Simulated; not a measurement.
System: ZnCdSe2 (ordered alloy on wurtzite lattice), space group P3m1 (No. 156), 4 atoms in the cell, relaxed with r2SCAN; a = 4.154 Å, c = 6.882 Å (hexagonal axes). Starting point: PBE, built-in PAW set, no spin polarisation, no spin-orbit coupling, 6×6×2 k mesh, 420 eV cutoff, fixed occupations. Many-body step: G0W0 with empty bands 307, screening cutoff 120 eV and frequency treatment contour deformation.

In PBE the smallest gap over these k points is 0.72 eV, with direct gaps of 0.72 eV at Γ, 2.32 eV at A and 3.73 eV at M.

What does G0W0 give?

Over the k points that were corrected, the smallest gap goes from 0.72 eV in PBE (direct at Γ) to 1.49 eV in G0W0 (direct at Γ), a change of +0.77 eV (+108 %). Counted from the valence top, the lowest empty level moves by +0.77 eV at Γ, +0.83 eV at A and +0.75 eV at M; over the 9 points that were corrected the shifts run from +0.72 to +0.85 eV: a spread of 0.13 eV on a mean of 0.78 eV, so one scissor shift describes this level only roughly. Down to 1.6 eV under the top, the filled levels drop by about 0.06 eV more for each eV of depth, so the valence band is stretched by about 6 %.

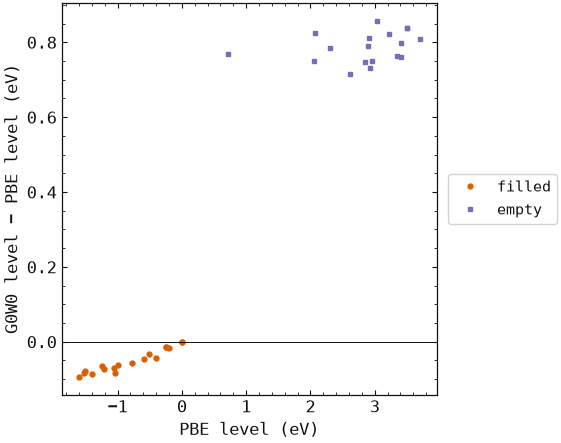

Change of each level from PBE to G0W0 against its PBE energy, both sets counted from their own valence top.

| k point | PBE direct gap (eV) | G0W0 direct gap (eV) |
| --- | --- | --- |
| Γ | 0.72 | 1.49 |
| A | 2.32 | 3.16 |
| M | 3.73 | 4.54 |

The k mesh is coarse (spacing up to 0.46 Å⁻¹), so the values aren't converged. The filled d shell of Cd and Zn makes such GW gaps lie low. The GW screening of so narrow a gap isn't settled on this k mesh. Spin-orbit coupling is left out, which matters for Se. The cell was built by a generator and needn't be a form met in nature. Bands, cutoffs and mesh are finite, so these values aren't at the basis limit.

Time and hardware: the run behind this (4 atoms in its input) took 18 min of wall time on 2 threads of Arm Neoverse N1, with a peak memory of 1.1 GiB. The command was `dft run input.yaml --threads 2 --pin off --max-ram 2211MiB --backend cpu --events-out ev --progress --plain --runs-dir out`. The host was shared with other jobs. The program was a development build.
